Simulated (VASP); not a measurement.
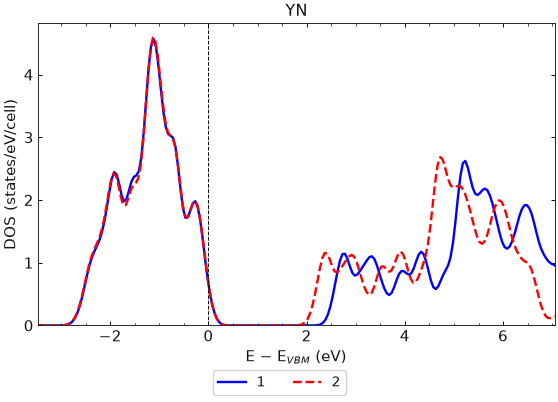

Total densities of states of YN, space group I-4m2, 2 atoms in the cell, zincblende type, epitaxial (xy) strain −0.5%, by two methods on the same cell. The curves are built from the levels of the k mesh with Gaussians 0.3 eV wide, which also blur the band edges. Each is counted from its own valence-band top.

### Which curve is which? The methods: PBE (VASP), r2SCAN (VASP).

1 is r2SCAN (VASP); 2 is PBE (VASP). r2SCAN (VASP) gives a gap of 2.51 eV and PBE (VASP) gives a gap of 2.05 eV.

Settings. r2SCAN (VASP): DFT, r2SCAN, plane waves, PAW, 8×8×8 k mesh, 520 eV cutoff (VASP 6.6.1). PBE (VASP): DFT, PBE, plane waves, PAW, 8×8×8 k mesh, 520 eV cutoff, Fermi-Dirac smearing of 0.02 eV (VASP).

Wall-clock times with 2 atoms in the input: PBE single point, 42 s; r2SCAN single point, 2 min. They ran on one MPI rank of Intel Xeon Platinum 8488C. Each time covers all that its run computed. The hosts were shared with other jobs.
